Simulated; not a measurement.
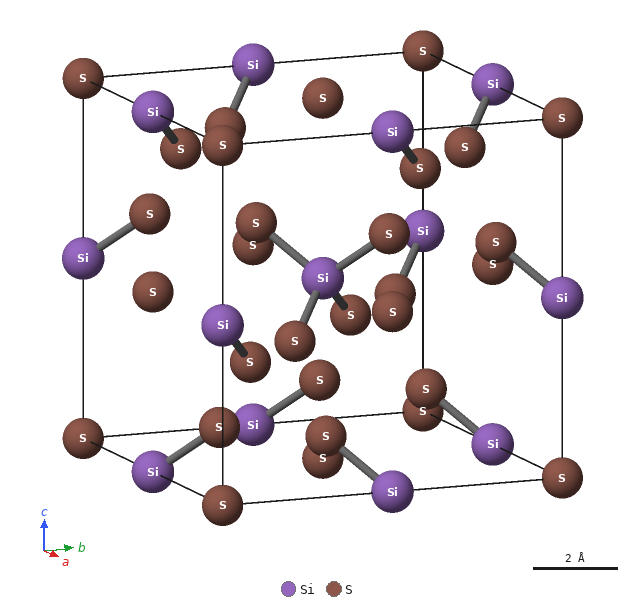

A ball-and-stick rendering, viewed slightly off an axis. The wireframe shows the conventional unit cell. Cell: a = 8.78 Å, b = 8.78 Å, c = 8.78 Å, α = 90.00°, β = 90.00°, γ = 90.00°.

Starting structure: a random cell made by a generator, so it need not be a real form of the compound. Earlier steps of the study, as a rule a relaxation of our own, may have changed the cell and positions, so they can lie some per cent off the listed ones. It was run through an electronic-structure code as a DFT input.

> Give a description of the structure.

Its composition is SiS₅. The atoms follow space group F-43m (No. 216); the Bravais lattice is face-centred cubic. Atoms per cell: 24 (4 Si, 20 S). Si is coordinated by four S in a tetrahedral arrangement at about 2.1 Å. S takes two kinds of site: 16e with one Si at about 2.1 Å; 4a with no bonds drawn. The bonds build separate SiS4 groups; some S atoms get no bond from the drawing's distance rule.

Run with DFT PBE, scalar-relativistic, plane waves, PAW and these settings: E_cut = 420 eV, k-points about 0.15 Å⁻¹ apart, Gaussian smearing of 0.1 eV, no spin polarisation.

> What is the electronic character?

No gap: in this calculation bands cross the Fermi level.

> Predict the Bader charges.

Si +2.44 e; S -0.58 to -0.13 e.

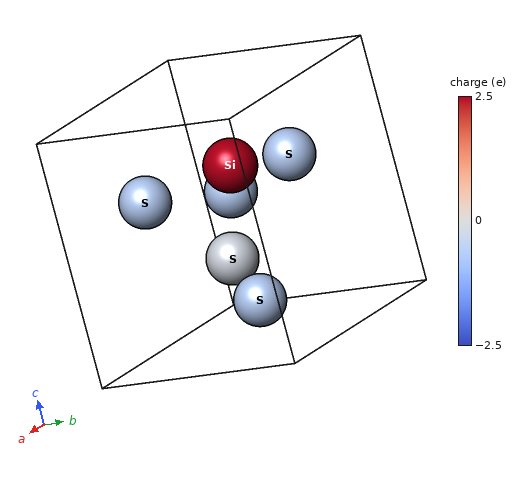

The atoms coloured by those charges. The run's cell of 6 atoms is drawn, so axes and origin can differ from the first picture.

> Do the forces and the stress vanish for this geometry?

Yes. All forces vanish to within 0.01 eV/Å. The pressure is 0.0 GPa, close to zero.

Time and hardware: the PBE single point behind this (6 atoms in its input) took 53 s (wall time) on one thread of Intel Xeon Platinum 8581C (Emerald Rapids), with a peak memory of 0.62 GiB. Launch command: `dft run input.yaml --threads 1 --pin off --max-ram 2560MiB --backend cpu --events-out ev --progress --plain --runs-dir out`. The host was shared with other jobs. The program was a development build.
